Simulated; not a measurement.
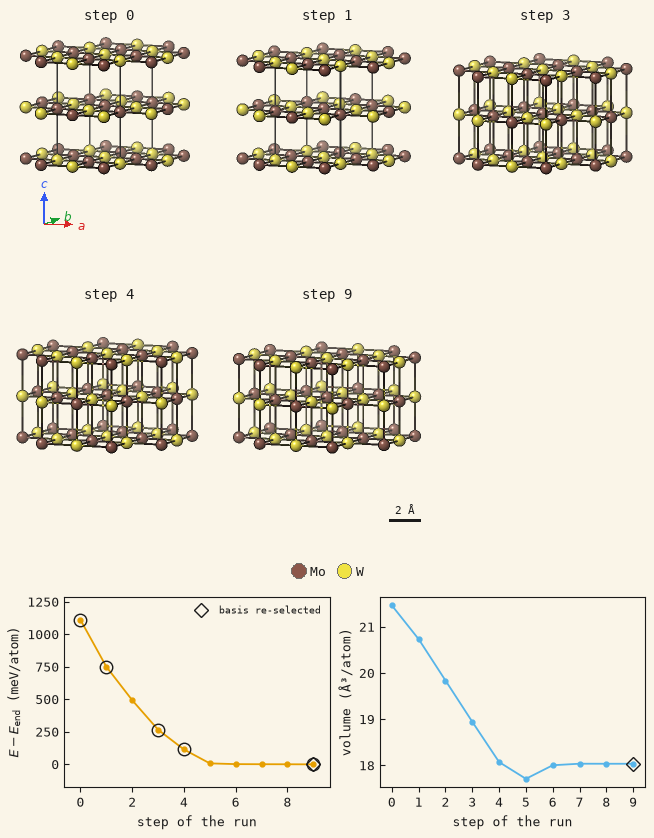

Frames of a relaxation of crystalline MoW (a generated structure, set up in Fmmm) (coarse preliminary run), marked on the history of the run. A ball-and-stick model of the conventional cell (4 times the calculation's cell), seen slightly off an axis. Lengths and directions refer to the drawn axes.

Level of theory: DFT PBE, scalar-relativistic, plane waves, PAW. (plane-wave cutoff 420 eV; k-point mesh 6 × 6 × 6; occupations gaussian; smearing width 0.1 eV; no spin polarisation; cell and atoms relaxed; force threshold 0.04 eV/Å; at most 70 steps)

### What happens along the run?

After 8 accepted moves (9 points after the start) the energy has fallen by 1112 meV per atom. All forces vanish by symmetry, so only the cell relaxes. Pressure: 1.40 GPa at the start and 0.09 GPa at the end. At 1 point the geometry stayed and the basis and grid were re-selected for the new cell (energy shift of 0.7 meV per atom at most each time). No atom moves by more than 0.005 Å relative to the cell. The volume changes by −16.0 %, with a 4.542 → 5.243 Å (+15.4 %), b 5.485 → 5.246 Å (−4.4 %), c 6.894 → 5.246 Å (−23.9 %). Among the contacts that change: Mo–W 3.447 → 2.623 Å, Mo–W 2.271 → 2.621 Å, Mo–W 2.742 → 2.623 Å. New near contacts form, among them: Mo–W (3.45 → 2.62 Å). The space group (tolerance 0.01 Å) goes from Fmmm (No. 69) to Fm-3m (No. 225). Cost: 18 s on 1 thread of Arm Neoverse V2, on a shared host, peak memory 0.34 GiB. Energy changes below include the shifts from bases selected anew. From step 0 to 1: volume −3.4 %, energy −361 meV per atom. From step 1 to 3: volume −8.6 %, energy −485 meV per atom. From step 3 to 4: volume −4.6 %, energy −152 meV per atom. From step 4 to 9: volume −0.2 %, energy −114 meV per atom.

| step | E − E(0), meV/atom | pressure, GPa | volume, Å³/atom | note |
| --- | --- | --- | --- | --- |
| 0 | 0.00 | 1.40 | 21.466 |  |
| 1 | -360.59 | -3.70 | 20.735 |  |
| 2 | -618.22 | -4.72 | 19.840 |  |
| 3 | -845.26 | -3.62 | 18.946 |  |
| 4 | -997.29 | 1.60 | 18.074 |  |
| 5 | -1104.17 | 3.98 | 17.711 |  |
| 6 | -1109.94 | 0.39 | 18.005 |  |
| 7 | -1110.64 | -0.03 | 18.038 |  |
| 8 | -1111.03 | -0.01 | 18.037 |  |
| 9 | -1111.70 | 0.09 | 18.037 | same geometry, new basis |
